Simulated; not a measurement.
System: LaSnAu, space group P6_3mc (No. 186), 6 atoms in the cell, a structure borrowed from another compound.

```yaml
crystal:
  lattice:
    - [2.35874, 4.08546, 0.00000]
    - [-2.35874, 4.08546, 0.00000]
    - [0.00000, 0.00000, 7.70048]
  atoms:
    - { symbol: La, position: [0.00000, 0.00000, 0.02326] }
    - { symbol: La, position: [0.00000, 0.00000, 0.52326] }
    - { symbol: Sn, position: [0.66670, 0.66660, 0.80140] }
    - { symbol: Sn, position: [0.33340, 0.33330, 0.30140] }
    - { symbol: Au, position: [0.66670, 0.66660, 0.22000] }
    - { symbol: Au, position: [0.33340, 0.33330, 0.72000] }
```

DFT with PBE, PAW plane waves, no spin polarisation, 8×8×5 k mesh, 420 eV cutoff, Fermi-Dirac smearing of 0.1 eV.

Predict the main features of the band structure. The path is Γ–M–K–Γ–A–L–H–A.

A metal: 2 bands cross the Fermi level along this path. Bands cross the Fermi level on Γ–M, K–Γ and Γ–A, and not on M–K, A–L, L–H and H–A. At Γ the nearest levels lie 0.20 eV below and 0.23 eV above the Fermi level.

The structure was built from a prototype or by substitution, so it need not be a known phase. The cell is at 6 GPa in this functional. Spin-orbit coupling is left out, which matters for Au.

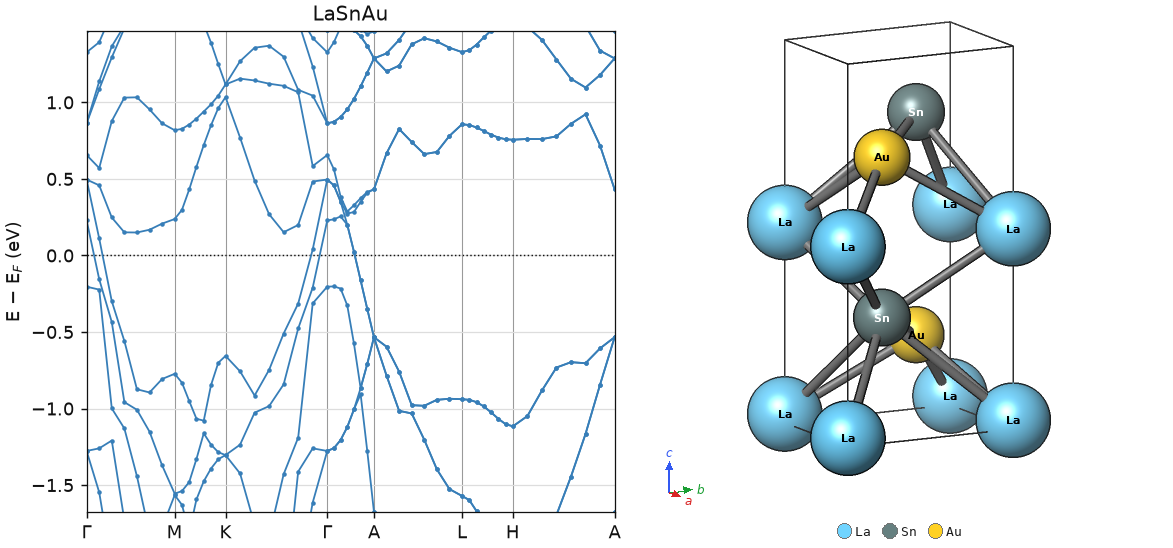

Band structure, beside the structure. Energies are counted from the Fermi level. The path runs straight from each named point to the next.

Time and hardware: the run behind this (6 atoms in its input) needed 1.7 min on one thread (processor not recorded). The program was a development build.
